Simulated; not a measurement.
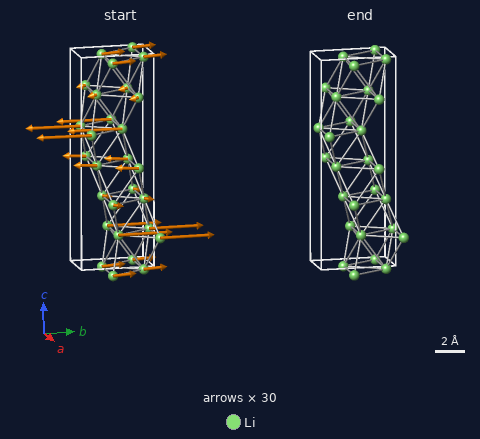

The structure of a crystal of Li (a generated structure, set up in Cc) before (left) and after (right) a relaxation, at one scale. The orange arrows give the displacements (the part carried along by the change of the cell is left out), magnified 30 times.

The picture is a ball-and-stick view of the conventional cell (2 times the calculation's cell), repeated 2 × 1 × 1 with one cell outlined, seen slightly off an axis. Lengths and directions refer to the drawn axes.

Computed with DFT PBE, scalar-relativistic, plane waves, PAW. Settings: plane-wave cutoff 420 eV; k-point mesh 14 × 14 × 4; occupations gaussian; smearing width 0.1 eV; no spin polarisation; cell and atoms relaxed; force threshold 0.01 eV/Å; at most 80 steps.

Describe what moved and what it gained.

After 5 accepted moves (7 points after the start) the energy has fallen by 0.8 meV per atom. Largest force component: 0.0035 eV/Å at the start, 0.0062 eV/Å at the end. Pressure: −0.03 GPa at the start and 0.00 GPa at the end. The line search rejected the trial step at point 3 of the run, counted from 0. The SCF was repeated once at an unchanged geometry on a basis and grid sized afresh for the cell, which shifted the energy by less than 0.05 meV per atom at most. The largest moves relative to the cell, 0.13 Å, are those of Li atoms. The drawn cell changes as follows: a 3.130 → 3.081 Å (−1.6 %), b 5.169 → 5.311 Å (+2.7 %), c 15.016 → 14.815 Å (−1.3 %), β 90.3° → 89.9°; the volume changes by −0.2 %. Among the contacts that change: Li–Li 3.100 → 3.038 Å, Li–Li 3.130 → 3.081 Å, Li–Li 3.022 → 3.070 Å, Li–Li 3.090 → 3.050 Å. The space group (tolerance 0.01 Å) goes from Cc (No. 9) to Cmc2_1 (No. 36). The run took 83 s on 4 threads of Arm Neoverse V1 (shared host), peak memory 0.69 GiB.
